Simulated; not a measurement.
System: Rh (space group Fd-3m).

Calculation: plane-wave DFT, scalar-relativistic PAW made under PBE with cores redone for the functional, no dispersion; the given relaxed cell is scaled uniformly, energy at zero smearing counts from the unscaled cell, pressure at the given Fermi-Dirac smearing is positive in compression. All runs: no spin polarisation.

smearing width 0.1 eV; k mesh 11×11×11.

Settings that differ: r2SCAN: wave cutoff 500 eV; PBE: wave cutoff 420 eV; V(given) differs: r2SCAN 20.40 Å³/atom, PBE 20.99 Å³/atom.

Predict the energy change per atom against V/V(given), with one curve for each functional. The cases: r2SCAN; PBE.

The fitted equilibrium volumes, smallest first, are r2SCAN 20.33, PBE 20.91 Å³/atom. The fitted bulk moduli, smallest first, are PBE 130, r2SCAN 145 GPa.

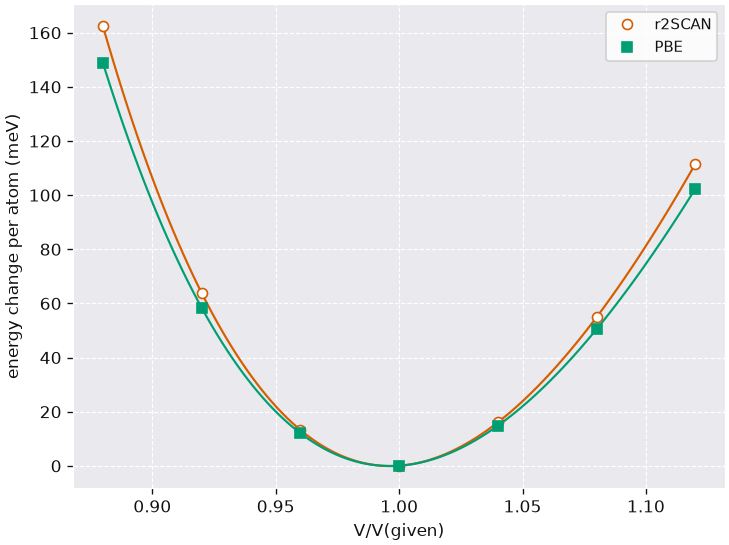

Cost: 14 timed runs behind this (inputs of 2 atoms) took 2.5 to 9.7 s of wall time each (median 5.5 s), on one thread of Intel Xeon Platinum 8259CL (Skylake/Cascade Lake). The hosts were shared, and the program was a development build.
